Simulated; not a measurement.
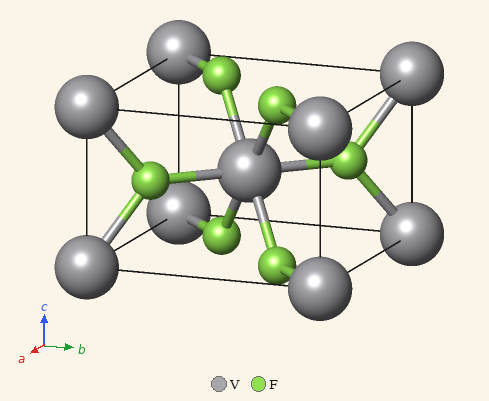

An orthographic ball-and-stick view of the structure, slightly off an axis. One conventional unit cell is framed, with atoms on its boundary repeated. Cell: a = 4.81 Å, b = 4.81 Å, c = 3.16 Å, α = 90.00°, β = 90.00°, γ = 90.00°.

Note that this is a generated cell, made by putting these elements into a known structure type (the compound may or may not exist in this form), and that it hasn't been relaxed. It went into a calculation with the program.

Q: What can be read from this drawing?

A: This is VF2. The structure has P4_2/mnm (No. 136) symmetry and a primitive tetragonal lattice. Type of structure: rutile. One cell contains 2 V, 4 F, 6 atoms in all. The neighbours of V are six F in a distorted octahedral arrangement at about 2.1 Å. About every F there are three V at about 2.1 Å. Not all metal-metal contacts are counted. The bonds build a three-dimensional framework.

Level of theory: DFT, PAW plane waves, r2SCAN. Settings were cutoff 500 eV, a 4×4×6 grid in reciprocal space, Gaussian smearing of 0.075 eV, collinear spins.

Q: Which atoms carry magnetic moments in this run, and how do they order?

A: The state reached is antiferromagnetic. Sizes: V 2.3 μB; net moment 0.0 μB in the run's cell of 6 atoms.

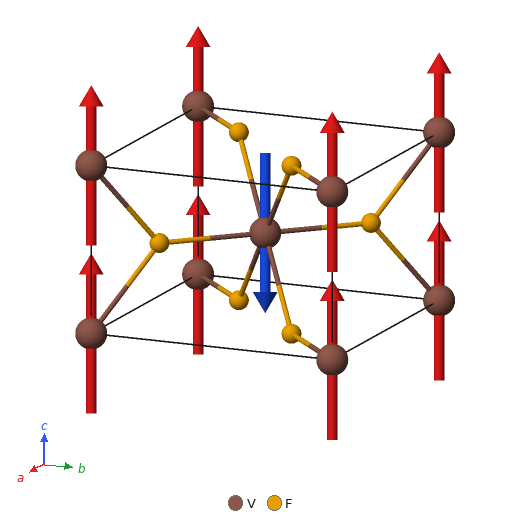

Site moments above 0.25 μB as arrows, small induced ones on non-metal atoms left out (red along the largest or up, blue against, purple across). The run's cell of 6 atoms is drawn.

Q: Does it come out as a metal, or with a gap?

A: A semiconductor at this level, with a gap of 2.16 eV on the k-mesh.

Q: How charged are the atoms, by the Bader scheme?

A: V +1.61 e; F -0.81 e.

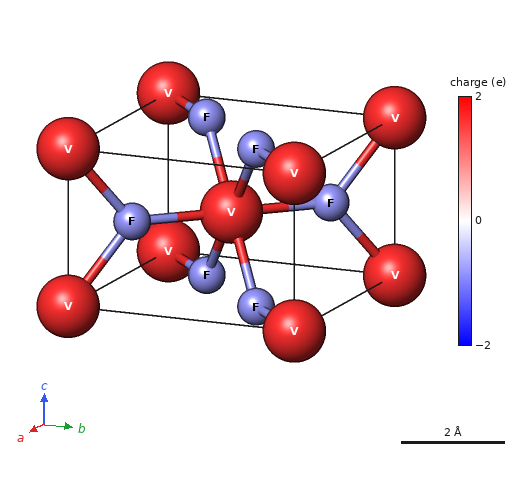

The atoms coloured by those charges. The run's cell of 6 atoms is drawn.

Q: Is the structure relaxed at this level of theory?

A: No. The largest force is 0.03 eV/Å, on F. The pressure is 2.0 GPa, so the cell would expand. The stress isn't hydrostatic: its largest component is 4.6 GPa.

Time and hardware: the run behind this (6 atoms in its input) took 41 s on one thread (processor not recorded). The program was a development build.
